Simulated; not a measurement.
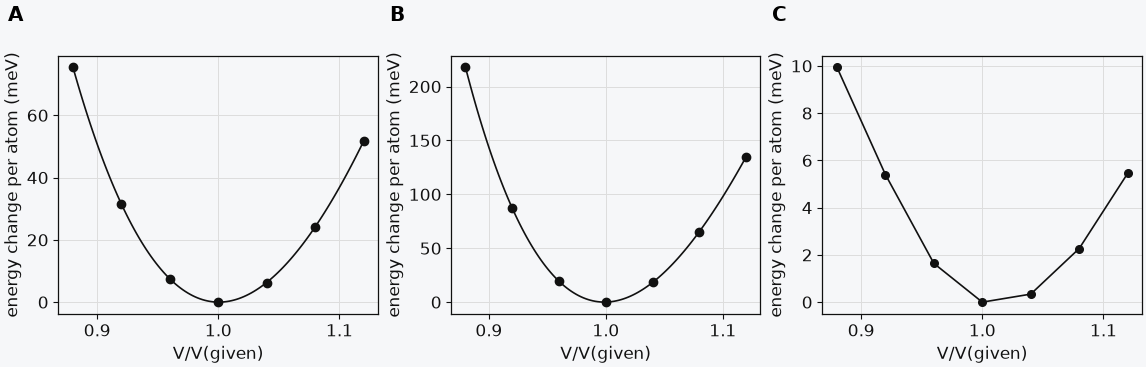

Each panel shows the energy change per atom against V/V(given) for one of these solids: Hg, Fm-3m (No. 225), 32.0 Å³/atom; P, Im-3m (No. 229), 14.2 Å³/atom; Pt, P6/mmm (No. 191), 16.0 Å³/atom.

Method: plane-wave DFT, scalar-relativistic PAW made under PBE with cores redone for the functional, no dispersion; the given relaxed cell is scaled uniformly, energy at zero smearing counts from the unscaled cell, pressure at the given Fermi-Dirac smearing is positive in compression. Level: PBE, no spin polarisation.

**Match the panels to the solids.**

A is P (energy change per atom from 0.00 meV to 75.41 meV, V0 14.23 Å³/atom, B0 96.7 GPa); B is Pt (energy change per atom from 0 meV to 218 meV, V0 16.02 Å³/atom, B0 234 GPa); C is Hg (energy change per atom from 0.00 meV to 9.94 meV).

For Hg, limits of the calculation: no dispersion: the cell expands far past the measured one.

Time and hardware: 21 timed runs behind this (PBE equation of state) took 1.9 to 12 s of wall time each (median 3 s), on one thread of Intel Xeon Platinum 8259CL (Skylake/Cascade Lake). The hosts were shared, so the times are rough. The program was a development build.
